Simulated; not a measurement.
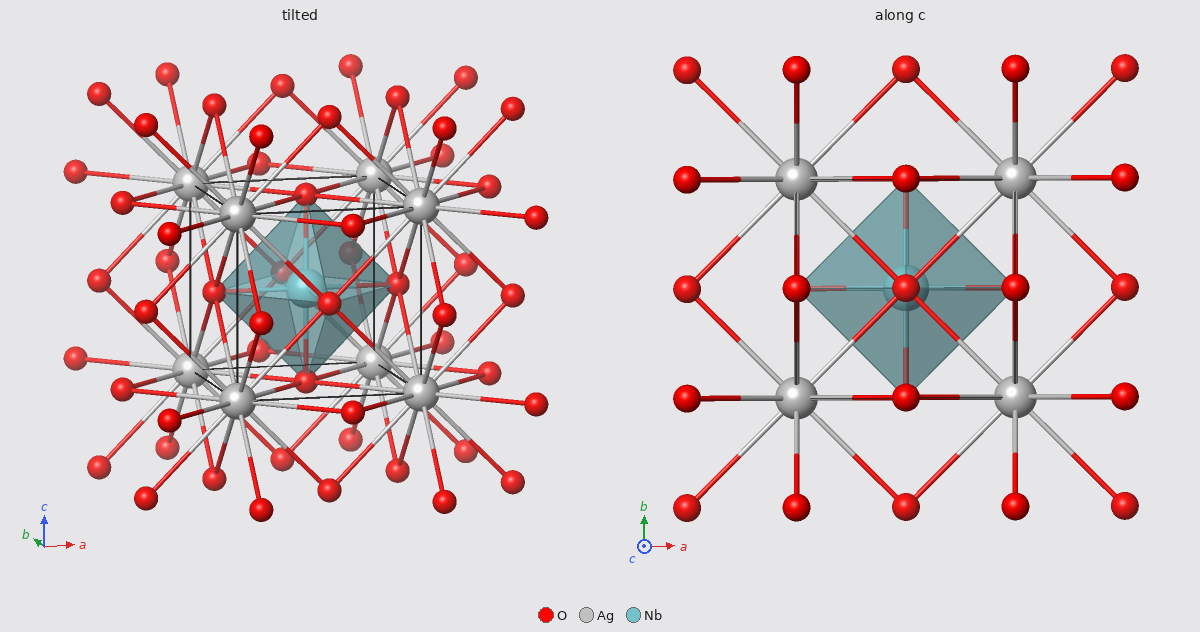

Figure: polyhedral view slightly off an axis and along the c axis. Atoms at the boundary of the unit cell (the box) are drawn once for each face, edge or corner they touch. Some atoms of the next cells are drawn as well.

NbAgO$_{3}$, a = 3.961 Å, b = 3.961 Å, c = 3.961 Å, α = 90.00°, β = 90.00°, γ = 89.71°. Strictly the space group is Cmmm (No. 65, within 0.01 Å). It is a distorted form of a primitive cubic structure, space group Pm-3m (No. 221) within 0.25 Å: cubic perovskite. Origin of the cell: a structure type filled with these elements by a generator (whether the compound takes this form wasn't checked). The cell was then strained or its atoms displaced on purpose. It was run through an electronic-structure code as a DFT input.

This one geometry was computed with an electronic-structure code (DFT, plane waves, PAW) at three levels of theory: HSE06, PBE and r2SCAN. It was relaxed with r2SCAN and then strained.

> Which level gives the highest pressure at this volume, and what does that say about its equilibrium volume?

Highest: PBE (4.7 GPa), which points to the largest equilibrium volume. Lowest, with the smallest volume: HSE06 (-1.8 GPa). Levels within 0.5 GPa of each other can't be told apart.

> How does the band gap change with the level of theory?

PBE: a gap of 1.45 eV, indirect; r2SCAN: a gap of 1.80 eV, indirect; HSE06: a gap of 2.70 eV, indirect.

> Collect the results in a table.

| level | cutoff (eV) | k-mesh of the run's cell | gap (eV) | pressure (GPa) |
| --- | --- | --- | --- | --- |
| HSE06 | 420 | 4×4×4 | 2.70 | -1.8 |
| PBE | 420 | 6×6×6 | 1.45 | 4.7 |
| r2SCAN | 500 | 6×6×6 | 1.80 | 0.0 |

Gaps are taken on the k-mesh, the band path or extra points of each run.

Wall times with 5 atoms in the input: PBE single point, 1.2 s; r2SCAN single point, 2.4 s; HSE06 single point, 17 s. They ran on 2 threads (processor not recorded). Launch command: `dft run input.yaml --threads 2 --pin off --max-ram 2211MiB --backend cpu --events-out ev --progress --plain --runs-dir out`. This isn't a like-for-like benchmark. The program was a development build.
